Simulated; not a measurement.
# Geometry relaxation, with input and output: WSe$_{2}$ (part 2 of 2)

The same run, continued: WSe$_{2}$ (6 atoms in the cell); DFT, PBEsol, plane waves, PAW, no spin polarisation; cutoff 420 eV, 6×6×6 k-mesh, Fermi–Dirac smearing of 0.05 eV. The structure was built on a prototype by a generator.

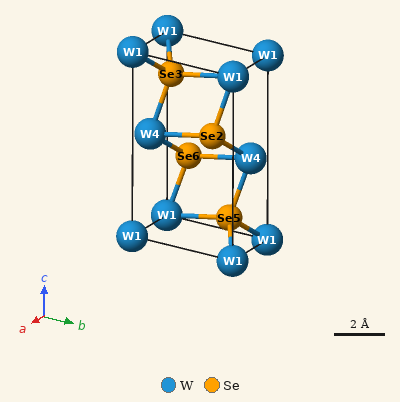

The geometry at step 5 of the log (ball-and-stick view of the reduced cell, seen slightly off an axis; atoms are numbered from 1 in the order of the input).

### Output, continued
```
SCF iter   1: F=—  HF=-42208.903158 eV  |F-HF|=—  |Δ(HF+E_count)|=         —  Δρ=3.21e-4  dr2=6.91e-5  ethr=1.23e-7  ⟨swp⟩=3.1  Hψ=27856  notcnv=0
preconditioner: auto → LDOS  [metal: Δε(μ)=0.005 eV  Ē_g=8.693 eV  σ=0.050 eV  W_gap=0.02  n_scr=28 (ndim 8)  ℏωp=20.8 eV  f_vac=0.044  D(μ)=7.27/eV (n_scr^D=66)  β→1.0]
SCF iter   2: F=—  HF=-42208.903152 eV  |F-HF|=—  |Δ(HF+E_count)|=   5.53e-6  Δρ=8.57e-5  dr2=7.28e-6  ethr=7.51e-8  ⟨swp⟩=2.0  Hψ=8216  notcnv=0
SCF iter   3: F=—  HF=-42208.903152 eV  |F-HF|=—  |Δ(HF+E_count)|=   4.30e-7  Δρ=2.55e-5  dr2=1.11e-6  ethr=7.92e-9  ⟨swp⟩=2.0  Hψ=8458  notcnv=0
SCF iter   4: F=-42208.903152 eV  HF=-42208.903152 eV  |F-HF|=4.45e-9  |Δ(HF+E_count)|=   3.25e-7  Δρ=5.06e-6  dr2=1.92e-8  ethr=3.63e-11  ⟨swp⟩=4.0  Hψ=28350  notcnv=0
SCF 10 converged in 4 iterations: F = -42208.903152 eV  dr2 = 1.92e-8
relax step  10: F+E_penalty+E_count = -42208.90315155 eV  Δ(F+E_penalty+E_count) = -1.776e-4 eV  max|allowed force component| = 5.061e-3 eV/Å  Δτ_max = 0.0061 Å  P = +0.012 GPa  Ω = 114.775 Å³  energy of the carried Pulay correction = -4.621e-4 eV  (4 SCF iters, dr2 threshold 3.34e-8 eV, accepted)
Initial wavefunctions: pseudopotential atomic-orbital guess (no wavefunctions were taken with the density)
iter 1 solved again at ethr=1.35e-8 eV; its pass at ethr=3.10e-3 eV (dr2=1.24e-5 eV) is discarded
SCF iter   1: F=—  HF=-42208.902178 eV  |F-HF|=—  |Δ(HF+E_count)|=         —  Δρ=5.75e-4  dr2=8.61e-6  ethr=1.35e-8  ⟨swp⟩=4.0  Hψ=43079  notcnv=0
preconditioner: auto → LDOS  [metal: Δε(μ)=0.004 eV  Ē_g=8.693 eV  σ=0.050 eV  W_gap=0.02  n_scr=28 (ndim 8)  ℏωp=20.8 eV  f_vac=0.044  D(μ)=7.27/eV (n_scr^D=68)  β→1.0]
SCF iter   2: F=—  HF=-42208.903601 eV  |F-HF|=—  |Δ(HF+E_count)|=   1.42e-3  Δρ=1.17e-5  dr2=2.35e-7  ethr=9.36e-9  ⟨swp⟩=2.0  Hψ=8303  notcnv=0
SCF iter   3: F=—  HF=-42208.903603 eV  |F-HF|=—  |Δ(HF+E_count)|=   2.15e-6  Δρ=7.82e-6  dr2=6.29e-8  ethr=2.56e-10  ⟨swp⟩=2.0  Hψ=11319  notcnv=0
SCF iter   4: F=—  HF=-42208.903603 eV  |F-HF|=—  |Δ(HF+E_count)|=   3.24e-8  Δρ=2.27e-6  dr2=8.64e-9  ethr=6.84e-11  ⟨swp⟩=2.0  Hψ=11186  notcnv=0
SCF iter   5: F=—  HF=-42208.903603 eV  |F-HF|=—  |Δ(HF+E_count)|=  6.48e-10  Δρ=7.98e-7  dr2=1.03e-9  ethr=9.40e-12  ⟨swp⟩=2.0  Hψ=7693  notcnv=0
SCF iter   6: F=—  HF=-42208.903603 eV  |F-HF|=—  |Δ(HF+E_count)|=  2.04e-10  Δρ=4.42e-7  dr2=1.73e-10  ethr=1.12e-12  ⟨swp⟩=2.0  Hψ=11214  notcnv=0
SCF iter   7: F=-42208.903603 eV  HF=-42208.903603 eV  |F-HF|=7.28e-12  |Δ(HF+E_count)|=  3.64e-11  Δρ=1.01e-7  dr2=1.51e-11  ethr=1.00e-12  ⟨swp⟩=4.1  Hψ=21108  notcnv=0
SCF 11 converged in 7 iterations: F = -42208.903603 eV  dr2 = 1.51e-11
relax step  11: F+E_penalty+E_count = -42208.90360341 eV  Δ(F+E_penalty+E_count) = -4.519e-4 eV  max|allowed force component| = 5.080e-3 eV/Å  Δτ_max = 0.0000 Å  P = +0.010 GPa  Ω = 114.775 Å³  stress off target by 1.94e-2 GPa  SCF on the basis re-selected at this cell (its energy is not comparable with the rows above)  (7 SCF iters)
```

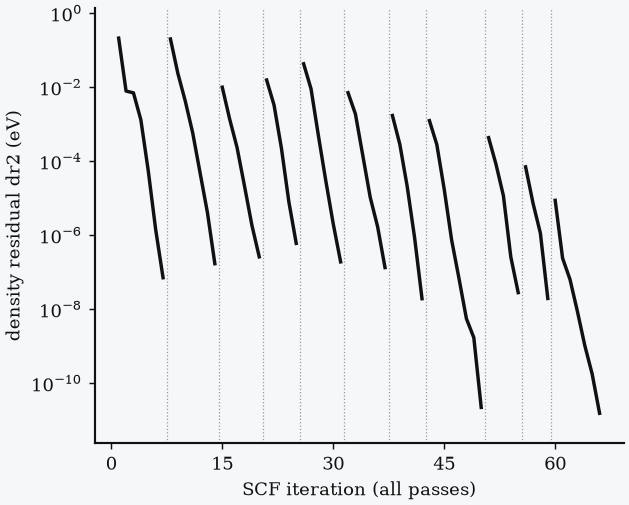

Convergence of the self-consistent field: density residual dr2 against the SCF iteration. The dotted lines part the SCF passes of the relaxation: geometry steps, rejected trials and re-solves on a re-selected basis. The 11 passes take 4 to 8 iterations each, 66 in all.

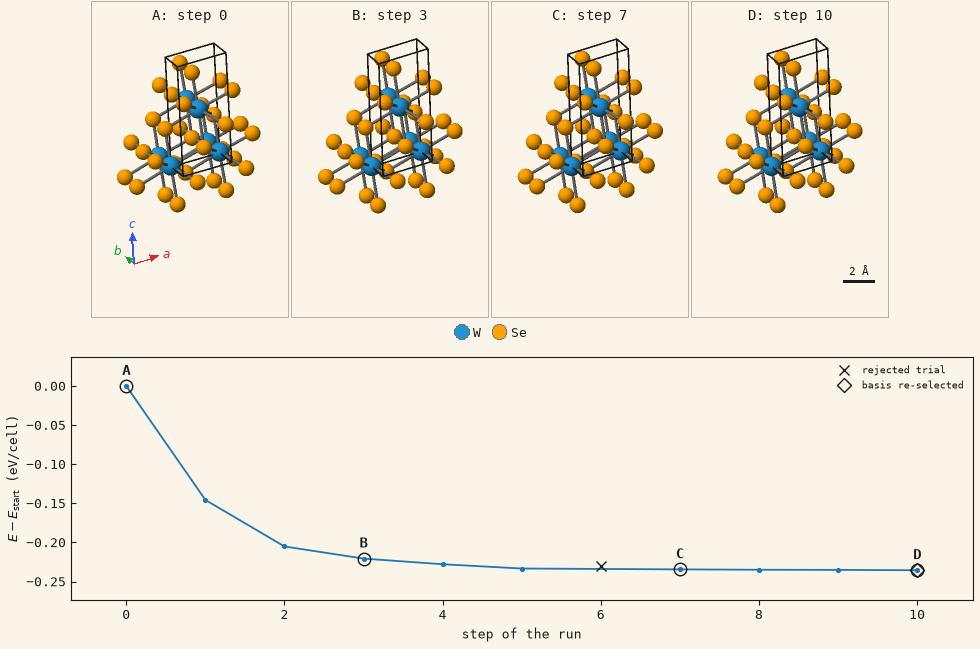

Frames of the relaxation (ball-and-stick view of the reduced cell, repeated 1 × 2 × 1, with bonded neighbours outside it, seen slightly off an axis) above the curves, on which the letters mark them (the first geometry is step 0 here and step 1 in the log).

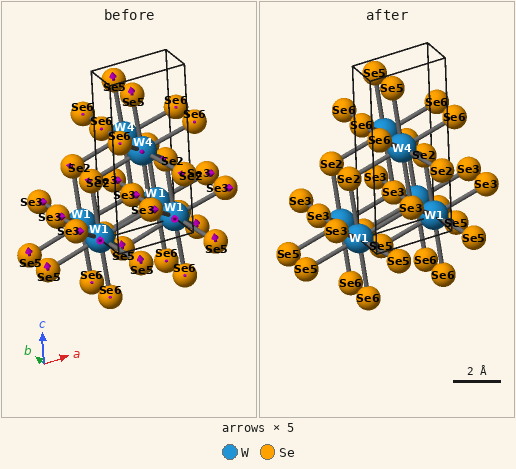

Before (left) and after (right) the relaxation, at one scale (ball-and-stick view of the reduced cell, repeated 1 × 2 × 1, with bonded neighbours outside it, seen slightly off an axis). The pink arrows give the displacements (without the part carried along by the change of the cell), magnified 5 times. The energy falls by 0.235 eV per cell of the calculation in 9 geometry steps. The largest force component goes from 0.81 to 0.0051 eV/Å. Pressure: 4.67 GPa at the start and 0.01 GPa at the end. The line search rejected the trial step at point 6 (counted from 0) and went back. The largest move relative to the cell is that of W1, 0.13 Å. By element the largest moves are W 0.13 Å, Se 0.11 Å. Cell: a 4.272 → 4.313 Å (+1.0 %), b 4.324 → 4.310 Å (−0.3 %), c 7.358 → 7.552 Å (+2.6 %), β 75.0° → 73.4°, γ 60.5° → 60.0°. Volume +2.2 %. Distances before and after: W1–Se3 2.838 → 2.649 Å, W1–Se5 2.831 → 2.649 Å, W4–Se5 2.502 → 2.658 Å, W1–Se2 2.525 → 2.658 Å. Among the angles that change: W1–Se3–W1 116.1° → 109.0°, W1–Se5–W1 102.6° → 109.0°, W1–Se3–W4 105.5° → 110.0°. The space group (tolerance 0.01 Å) goes from P1 (No. 1) to R-3m (No. 166). A last SCF at the same geometry on a re-selected plane-wave basis shifts the energy by −0.5 meV per cell of the calculation. (Atoms are counted from 1 in the order of the input.)

```
basis re-selected at this cell: Δ(F+E_penalty+E_count) = -4.519e-4 eV, ΔP = -0.002 GPa vs the last step (what re-selecting the basis moved, of the pressure what is left beyond the Pulay correction that the steps carried, after the strain that the cell walked since its last selection, with what the two solves' SCF thresholds leave and, on support functions, any second-order correction that the steps lacked; it is no measure of the basis error at this ecutwfc). This SCF's stress stands 1.94e-2 GPa from its target on what of the cell is left free (relax.cell.stress_tol is 5.00e-2 GPa) and its largest allowed force component is 5.08e-3 eV/Å (relax.f_tol is 1.00e-2 eV/Å): within both
SCF converged after 7 iterations
Free energy (F): -42208.903603 eV
Harris-Foulkes:  -42208.903603 eV  (|F-HF|=7.28e-12)
Internal energy: -42208.842646 eV  (E = F + TS)
E sigma→0 (E₀):  -42208.873125 eV
Entropy (-TS):   -0.060958 eV (-10.160 meV/atom)
Fermi energy:    14.101948 eV
--- Per-component energies (eV) ---
  E_band       = -1589.823021
  E_kinetic    = 1379.523677
  E_local      = -10264.440277  (includes V_loc(G=0)·N_el)
  E_nonlocal   = -2356.440201
  E_hartree    = 4956.048618
  E_xc         = -944.458173
  E_vxc        = -870.894409  (∫ρ·V_xc dr)
  E_paw        = -24347.388943  (= ΣΔE_a)
  E_vpaw       = 610.333404  (= ΣTr[D̂ρ^β])
  E_aug_tail   = -0.002473  (compensation charges beyond the density's cutoff)
  E_ewald      = -10636.162259
  E_core_change = 4.477386  (= ΣΔE_core)
  E_smearing   = -0.060958  (= −TS)
  E_closure    = -0.000000  (closes the sum)
  Σ components = -42208.903603   (vs F -42208.903603, Δ=0.00e0)
--- Forces (eV/Å), atoms counted from 1 ---
  atom   1  W      0.00017388     0.00017806    -0.00016782
  atom   2  Se    -0.00389819    -0.00466438     0.00350402
  atom   3  Se     0.00397128     0.00464603    -0.00346130
  atom   4  W     -0.00012108    -0.00009618     0.00011683
  atom   5  Se    -0.00447442    -0.00508050     0.00396634
  atom   6  Se     0.00434850     0.00501696    -0.00395806
  max |Σ_I F_I| component: 1.95e-8 eV/Å
--- Stress (GPa, compression-positive) ---
        0.011432       0.000569      -0.005959
        0.000569       0.005505      -0.003061
       -0.005959      -0.003061       0.014081
  P = ⅓ Tr σ = 0.0103 GPa (0.103 kbar)
--- Relaxed structure (10 steps of the walk, 9 accepted, 1 SCFs on fresh bases) ---
  F+E_penalty+E_count = -42208.90360341 eV   max|allowed force component| = 5.080e-3 eV/Å   (the final SCF, on the basis selected at the relaxed cell)
  cell:  # Å, volume = 114.7753 Å³
    - [0.0013787207105401128, 3.0484514952556587, 3.0487933507277485]
    - [3.049233229871604, 0.000411946635220305, 3.0497308033635573]
    - [6.1502885178577325, 6.150105585611968, -0.04900534755405005]
  atoms:
    - { symbol: W, position: [-0.011758814160028582, 0.009391254042449178, 0.0023089814844073145] }
    - { symbol: Se, position: [0.7398626193845128, 0.7608049481085257, 0.37515181287865795] }
    - { symbol: Se, position: [0.23661403367489098, 0.25794484724341693, 0.12950025353397465] }
    - { symbol: W, position: [-0.011764733048783949, 0.009364012016401916, 0.5023400136435116] }
    - { symbol: Se, position: [0.7398242794177271, 0.7607934185498801, 0.8751844722567863] }
    - { symbol: Se, position: [0.2366497627316823, 0.257960061239325, 0.6294699873026628] }
```

### Trajectory as extended XYZ (Å, eV, eV/Å), 11 frames, from step=1 to step=11
```
6
Lattice="-0.0546 3.0456 3.0807 2.9784 -0.0357 3.0618 5.9165 6.0129 -0.0310" Properties=species:S:1:pos:R:3:forces:R:3 step=1 energy=-42208.66804 pressure_GPa=4.67
W    -0.0078    0.0894   -0.0555   -0.2383  -0.8066   0.5597
Se    4.4344    4.5141    4.6493    0.3080   0.0459  -0.7444
Se    1.5594    1.4024    1.4687   -0.3869   0.6006   0.1995
W     3.0413    2.9788   -0.0266   -0.1622  -0.1598   0.2486
Se    7.3841    7.4216    4.6346    0.6085   0.2631  -0.7799
Se    4.4814    4.5128    1.4912   -0.1292   0.0567   0.5166
6
Lattice="-0.0540 3.0987 3.0339 3.0975 -0.0456 3.0271 6.1351 6.1236 -0.0313" Properties=species:S:1:pos:R:3:forces:R:3 step=2 energy=-42208.81371 pressure_GPa=-2.39
W    -0.0198    0.0499   -0.0292    0.1435  -0.2962  -0.0871
Se    4.6196    4.5655    4.5052   -0.0022   0.0435   0.2252
Se    1.5741    1.4892    1.5111    0.0965   0.0668  -0.1740
W     3.1612    3.0381   -0.0333   -0.1591  -0.0363   0.1541
Se    7.7296    7.5582    4.4810   -0.2590   0.2921   0.2633
Se    4.6235    4.5784    1.5647    0.1803  -0.0699  -0.3815
6
Lattice="-0.0406 3.0574 3.0573 3.0552 -0.0391 3.0567 6.0727 6.0763 -0.0406" Properties=species:S:1:pos:R:3:forces:R:3 step=3 energy=-42208.87320 pressure_GPa=-0.32
W    -0.0207    0.0483   -0.0279    0.1173  -0.2944   0.0137
Se    4.5744    4.5215    4.5662    0.0515  -0.0325  -0.0031
Se    1.5685    1.4730    1.5040   -0.0417   0.1516  -0.0218
W     3.1283    3.0057   -0.0319   -0.1221  -0.0109   0.1086
Se    7.6225    7.5131    4.5342   -0.0996   0.1835  -0.0110
Se    4.5973    4.5326    1.5377    0.0946   0.0027  -0.0864
6
Lattice="0.0112 3.0397 3.0534 3.0558 -0.0036 3.0680 6.1526 6.1494 -0.0465" Properties=species:S:1:pos:R:3:forces:R:3 step=4 energy=-42208.88871 pressure_GPa=-0.17
W     0.0010    0.0254   -0.0192    0.1288  -0.2064   0.0057
Se    4.6396    4.5650    4.5896    0.0215  -0.0703  -0.0321
Se    1.5916    1.4891    1.4906   -0.0272   0.1492   0.0273
W     3.1520    3.0476   -0.0354   -0.0856  -0.0072   0.0652
Se    7.7207    7.6127    4.5576   -0.0824   0.0922  -0.0262
Se    4.6674    4.5770    1.4996    0.0448   0.0426  -0.0398
6
Lattice="0.0599 3.0295 3.0338 3.0587 0.0325 3.0601 6.2331 6.2264 -0.0474" Properties=species:S:1:pos:R:3:forces:R:3 step=5 energy=-42208.89593 pressure_GPa=0.55
W     0.0425   -0.0082   -0.0009    0.0177  -0.0526  -0.0004
Se    4.7002    4.6044    4.5757    0.0132   0.0163  -0.0051
Se    1.6205    1.5220    1.4894   -0.0310   0.0280  -0.0587
W     3.1617    3.0893   -0.0419   -0.0168  -0.0004   0.0261
Se    7.8202    7.7233    4.5575    0.0074   0.0267   0.0182
Se    4.7298    4.6340    1.4469    0.0094  -0.0181   0.0199
6
Lattice="0.0186 3.0579 3.0585 3.0665 0.0090 3.0677 6.1459 6.1470 0.0054" Properties=species:S:1:pos:R:3:forces:R:3 step=6 energy=-42208.90141 pressure_GPa=0.09
W     0.0442   -0.0225   -0.0062   -0.0024   0.0026  -0.0003
Se    4.6581    4.5868    4.5965   -0.0214  -0.0233   0.0198
Se    1.5857    1.5107    1.5182    0.0206   0.0216  -0.0212
W     3.1148    3.0526   -0.0057    0.0006  -0.0013   0.0013
Se    7.7326    7.6603    4.6000   -0.0191  -0.0250   0.0212
Se    4.6567    4.5839    1.5199    0.0218   0.0255  -0.0207
6
Lattice="0.0031 3.0512 3.0523 3.0530 0.0017 3.0536 6.1459 6.1448 -0.0351" Properties=species:S:1:pos:R:3:forces:R:3 step=7 energy=-42208.89870 pressure_GPa=0.03 accepted=F
W     0.0409   -0.0215   -0.0096   -0.0031  -0.0005  -0.0025
Se    4.6282    4.5544    4.5759    0.0707   0.1168  -0.0625
Se    1.5865    1.5277    1.4977   -0.0699  -0.1164   0.0628
W     3.1179    3.0508   -0.0227    0.0027   0.0003   0.0026
Se    7.6949    7.6265    4.5521    0.0792   0.1173  -0.0541
Se    4.6659    4.6006    1.4865   -0.0796  -0.1176   0.0537
6
Lattice="0.0138 3.0541 3.0552 3.0610 0.0065 3.0622 6.1518 6.1519 -0.0159" Properties=species:S:1:pos:R:3:forces:R:3 step=8 energy=-42208.90252 pressure_GPa=-0.04
W     0.0437   -0.0217   -0.0068   -0.0017  -0.0006  -0.0001
Se    4.6492    4.5791    4.5849   -0.0049  -0.0092   0.0004
Se    1.5872    1.5142    1.5101    0.0052   0.0101  -0.0012
W     3.1182    3.0547   -0.0160    0.0000  -0.0008   0.0022
Se    7.7259    7.6548    4.5774   -0.0040  -0.0093   0.0010
Se    4.6621    4.5905    1.5018    0.0054   0.0098  -0.0022
6
Lattice="0.0000 3.0449 3.0456 3.0450 -0.0002 3.0458 6.1567 6.1564 -0.0645" Properties=species:S:1:pos:R:3:forces:R:3 step=9 energy=-42208.90297 pressure_GPa=-0.03
W     0.0429   -0.0215   -0.0076   -0.0001  -0.0002   0.0003
Se    4.6233    4.5576    4.5483    0.0124   0.0229  -0.0038
Se    1.5858    1.5223    1.4960   -0.0121  -0.0229   0.0037
W     3.1212    3.0567   -0.0396    0.0000   0.0000  -0.0002
Se    7.7016    7.6357    4.5160    0.0121   0.0231  -0.0038
Se    4.6642    4.6006    1.4638   -0.0123  -0.0230   0.0037
6
Lattice="0.0014 3.0485 3.0488 3.0492 0.0004 3.0497 6.1503 6.1501 -0.0490" Properties=species:S:1:pos:R:3:forces:R:3 step=10 energy=-42208.90315 pressure_GPa=0.01
W     0.0428   -0.0216   -0.0073    0.0002   0.0002  -0.0002
Se    4.6282    4.5630    4.5576   -0.0039  -0.0046   0.0034
Se    1.5833    1.5179    1.5017    0.0039   0.0046  -0.0034
W     3.1181    3.0536   -0.0319   -0.0001  -0.0001   0.0001
Se    7.7035    7.6381    4.5329   -0.0044  -0.0051   0.0039
Se    4.6583    4.5928    1.4774    0.0043   0.0050  -0.0039
6
Lattice="0.0014 3.0485 3.0488 3.0492 0.0004 3.0497 6.1503 6.1501 -0.0490" Properties=species:S:1:pos:R:3:forces:R:3 step=11 energy=-42208.90360 pressure_GPa=0.01
W     0.0428   -0.0216   -0.0073    0.0002   0.0002  -0.0002
Se    4.6282    4.5630    4.5576   -0.0039  -0.0047   0.0035
Se    1.5833    1.5179    1.5017    0.0040   0.0046  -0.0035
W     3.1181    3.0536   -0.0319   -0.0001  -0.0001   0.0001
Se    7.7035    7.6381    4.5329   -0.0045  -0.0051   0.0040
Se    4.6583    4.5928    1.4774    0.0043   0.0050  -0.0040
```

This output came from the following input.

### Input file
```yaml
crystal:
  lattice:
    - [-0.0545992396, 3.0455530219, 3.0806833432]
    - [2.9784025573, -0.0356808186, 3.0617649222]
    - [5.9164735731, 6.0129376603, -0.0310300956]
  atoms:
    - { symbol: W, position: [0.0068088468, -0.0248562136, 0.0112635745] }
    - { symbol: Se, position: [0.7552763522, 0.7623383127, 0.3727050186] }
    - { symbol: Se, position: [0.2087695792, 0.2709349168, 0.1291040937] }
    - { symbol: W, position: [-0.0198896063, 0.0164553766, 0.5055639818] }
    - { symbol: Se, position: [0.740753347, 0.7771167394, 0.8636875976] }
    - { symbol: Se, position: [0.2377086291, 0.2542694093, 0.6316312549] }
kpoints:
  mp_grid: { grid: [6, 6, 6] }
hamiltonian:
  xc: pbesol
scf:
  occupations: { method: fermi_dirac, width: 0.05 }
relax:
  f_tol: 0.01
  cell: {}
  max_steps: 120
```

Command:
```bash
dft run input.yaml --threads 2 --pin off --max-ram 2211MiB --backend cpu --events-out ev --progress --plain --runs-dir out
```

### Results in brief

- outcome: converged
- space group (tolerance 0.01 Å): P1 (1) → R-3m (166)
- electrons treated: 92
- free energy: −42208.9036 eV
- Fermi energy: 14.102 eV
- pressure: 0.01 GPa
- final volume: 114.78 Å³
- largest force (length of the vector) at the end: 0.008 eV/Å
- final cell: a = 4.311 Å, b = 4.313 Å, c = 8.698 Å, α = 60.26°, β = 60.25°, γ = 59.98°
- hardware: 2 threads of Arm Neoverse N1, 24 GiB of memory available, shared host
- wall time: 9.4 min (CPU time 19 min)
- peak memory: 0.75 GiB

### Remarks

Spin–orbit coupling is left out, which matters for W.
